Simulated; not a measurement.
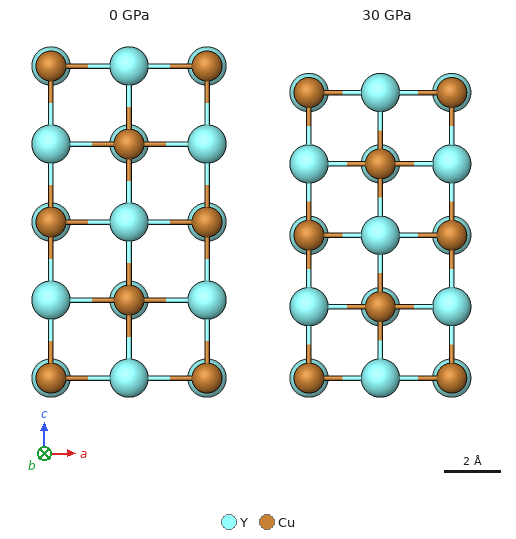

Crystalline YCu (a generated structure, set up in Fm-3m), relaxed (cell and atoms) at several target pressures. The picture shows the first and the last member. The picture is a ball-and-stick view of the conventional cell (4 times the calculation's cell), repeated 1 × 1 × 2 with one cell outlined, seen along the b axis. Lengths and directions refer to the drawn axes.

Computed with an electronic-structure code: PBEsol, built-in PAW. Set-up: plane-wave cutoff 420 eV; k-point mesh 8 × 8 × 8; occupations fermi-dirac; smearing width 0.05 eV; no spin polarisation; cell and atoms relaxed; force threshold 0.01 eV/Å.

| pressure (GPa) | volume (Å³/atom) | a (Å) |
| --- | --- | --- |
| 0 | 22.733 | 5.666 |
| 2 | 22.103 | 5.613 |
| 5 | 21.292 | 5.543 |
| 10 | ? | ? |
| 20 | 18.597 | 5.299 |
| 30 | 17.421 | 5.185 |

Fill in the missing row.

Murnaghan's form V = V₀(1 + B′P/B₀)^(−1/B′), with V₀ = 22.733 Å³ from the row at zero pressure, fits the other rows with B₀ = 68.2 GPa and B′ = 3.52 (largest miss 0.012 Å³). At 10 GPa it gives 22.733 × (1 + 3.52 × 10/68.2)^(−1/3.52) = 20.198 Å³ per atom. The calculation gives 20.197 Å³/atom (a = 5.447 Å). The estimate is 0.001 Å³/atom too high. From the first member to the last: Cu–Y 2.833 → 2.592 Å.

The whole series:

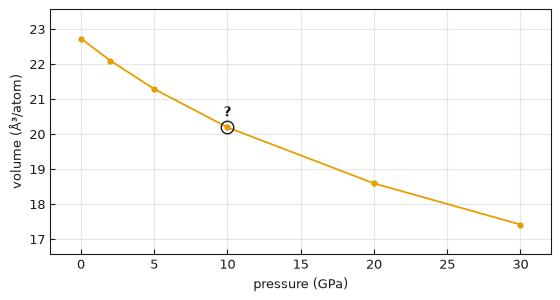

Whether another phase lies lower wasn't checked.

Timing: 6 timed runs behind this (PBEsol cell relaxation; inputs of 2 atoms) needed 3.5 to 4.1 s of wall time each (median 3.7 s), on 2 threads of Intel Xeon Platinum 8488C (Sapphire Rapids). Launch command: `dft run input.yaml --threads 2 --pin off --max-ram 5632MiB --backend cpu --events-out ev --progress --plain --runs-dir out`. The hosts were shared, and the program was a development build.
